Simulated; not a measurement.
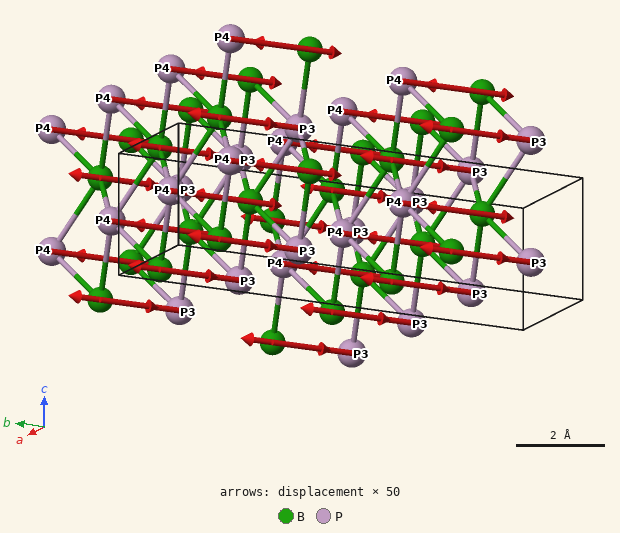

A relaxation of a crystal of BP (built on the TlCl-63 type type). The starting structure is drawn; red arrows show the displacements (the part carried along by the change of the cell is left out), magnified 50 times.

A ball-and-stick model of the conventional cell (2 times the calculation's cell), repeated 3 × 1 × 2 with one cell outlined, seen from a free direction. Lengths and directions refer to the drawn axes.

Method: DFT, r2SCAN+rVV10, plane waves, PAW.

Input
```yaml
crystal:
  lattice:
    - [1.4833736582, -5.2022412737, 0.0]
    - [1.4833736582, 5.2022412737, 0.0]
    - [0.0, 0.0, 2.8884365996]
  atoms:
    - { symbol: B, position: [0.324899648, 0.675100352, 0.75] }
    - { symbol: B, position: [0.675100352, 0.324899648, 0.25] }
    - { symbol: P, position: [0.8713960935, 0.1286039065, 0.25] }
    - { symbol: P, position: [0.1286039065, 0.8713960935, 0.75] }
kpoints:
  mp_grid: { grid: [8, 8, 8] }
hamiltonian:
  xc: r2scan
  dispersion: rvv10
scf:
  occupations: { method: fermi_dirac, width: 0.03 }
relax:
  f_tol: 0.01
  cell: {}
  max_steps: 120
output:
  write_density: true
  write_potential: true
  elf: true
  volumetric_format: npy
```

Command:
```bash
dft run input.yaml --threads 2 --pin off --max-ram 2211MiB --backend cpu --events-out ev --progress --plain --runs-dir out
```

### Which element moves most?

Phosphorus: up to 0.057 Å, against 0.030 Å for boron.

### Describe the change and its energy.

The largest moves relative to the cell, 0.057 Å, are those of P3 and P4. P3 goes along +b. By element the largest moves are P 0.057 Å, B 0.030 Å. Cell: a 2.967 → 2.940 Å (−0.9 %), b 10.404 → 10.835 Å (+4.1 %), c 2.888 → 2.932 Å (+1.5 %). Volume +4.8 %. Among the contacts that change: B1–P3 2.126 → 2.130 Å. The space group stays Cmcm (No. 63). Over 7 accepted moves (8 points after the start) the energy falls by 8.8 meV per atom. The largest force component goes from 0.21 to 0.00043 eV/Å. Pressure: 1.69 GPa at the start and 0.00 GPa at the end. The SCF was repeated once at an unchanged geometry on a basis and grid sized afresh for the cell, which shifted the energy by 0.1 meV per atom at most.

Cost: the r2SCAN+rVV10 relaxation behind this (4 atoms in its input) took 28 s of wall time on 2 threads of AMD EPYC 9R45 (Zen 5), with a peak memory of 0.73 GiB. The host was shared, and the program was a development build.
